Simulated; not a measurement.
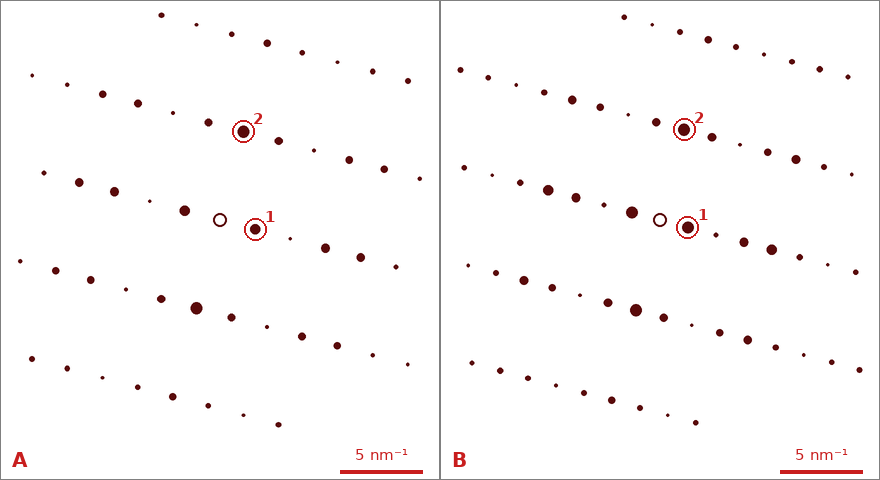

Kinematic electron diffraction patterns (120 kV, B = 0.5 Å², same scale) along [1-10] of the run's own cell, for the start and the end of one relaxation of PdS2 with DFT PBEsol, scalar-relativistic, plane waves, PAW. k mesh 10×10×6. The start is a generated model structure, and the relaxation ends in the nearest stationary point of its symmetry, not necessarily the ground state. Spot 1 is 0 0 -1 and spot 2 is 1 1 0 in both.

Start structure:

```
CELL_PARAMETERS angstrom
3.49093 0.00000 0.00000
-1.74547 3.02324 0.00000
0.00000 0.00000 5.63160
ATOMIC_POSITIONS crystal
Pd 0.00000 0.00000 0.00000
S 0.33333 0.66667 0.25200
S 0.66667 0.33333 0.74800
```

### Which pattern belongs to the start structure, and which to the relaxed one?

B is the start: its cell gives d(1) = 5.632 Å, d(2) = 1.745 Å and an angle of 90.0°. A is the relaxed structure, with d(1) = 4.471 Å (-20.6 %), d(2) = 1.784 Å (+2.2 %) and 90.0°.

### Name reflections whose intensity changes strongly on relaxation.

0 0 4 goes from 57 to 24 % of the strongest spot; 1 1 -4 goes from 27 to 14 % of the strongest spot.

### Summarise the relaxation behind the change.

The volume changed by -17.0 % to 16.43 Å³ an atom; with the mean shift removed, the atoms moved by up to 0.08 Å relative to the cell; the space group stayed P-3m1 (No. 164); the free energy fell by 140 meV an atom. Relaxed cell: a = 3.568 Å, b = 3.568 Å, c = 4.471 Å, α = 90.00°, β = 90.00°, γ = 120.00°.

Run time: the PBEsol cell relaxation behind this (3 atoms in its input) took 13 s (wall time) on 4 threads (processor not recorded). The command was `dft run input.yaml --threads 4 --pin off --max-ram 4096MiB --backend cpu --events-out ev --progress --plain --runs-dir out`. The program was a development build.
